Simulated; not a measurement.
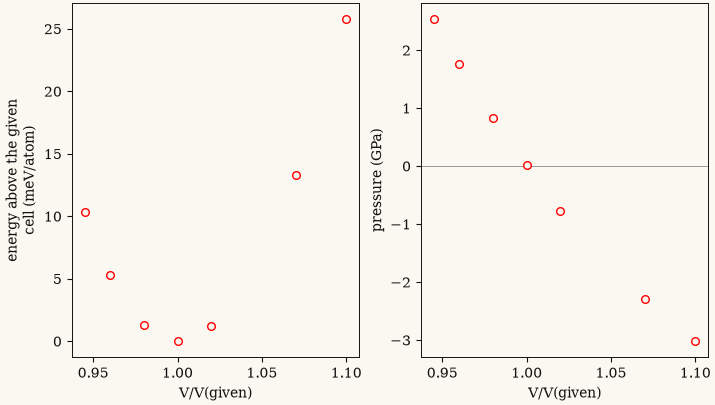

The figure shows the energy above the given cell and pressure against V/V(given) for NaLuSe₂, space group R-3m (No. 166) (cell built by us, not taken from a database).

Cell as given: a = 7.386 Å, b = 7.386 Å, c = 7.386 Å, α = 31.98°, β = 31.98°, γ = 31.98°; 4 atoms.

Computed with an electronic-structure code: plane-wave density functional theory, PAW datasets, Gaussian smearing 0.05 eV: equation of state, the given cell scaled in volume with shape and atoms relaxed at each volume (as far as symmetry leaves them free); third-order Birch-Murnaghan fit. Level: PBE, no spin polarisation.

- PAW set: soft_2
- wave cutoff: 420 eV
- k mesh: 10×10×10

V(given) is 25.10 Å³/atom.

The point at V/V(given) 1.040 is left out of the plot. What does the calculation give there?

```csv
V/V(given),energy above the given cell (meV/atom),pressure (GPa)
1.040,4.56,-1.411
```

Wall times with 4 atoms in the input, where recorded: PBE fixed-volume relaxation (7 runs), 57 to 76 s each; PBE single point, 80 s. They ran on 2 threads of Arm Neoverse V2. Each time covers all that its run computed. The hosts were shared, and the program was a development build.
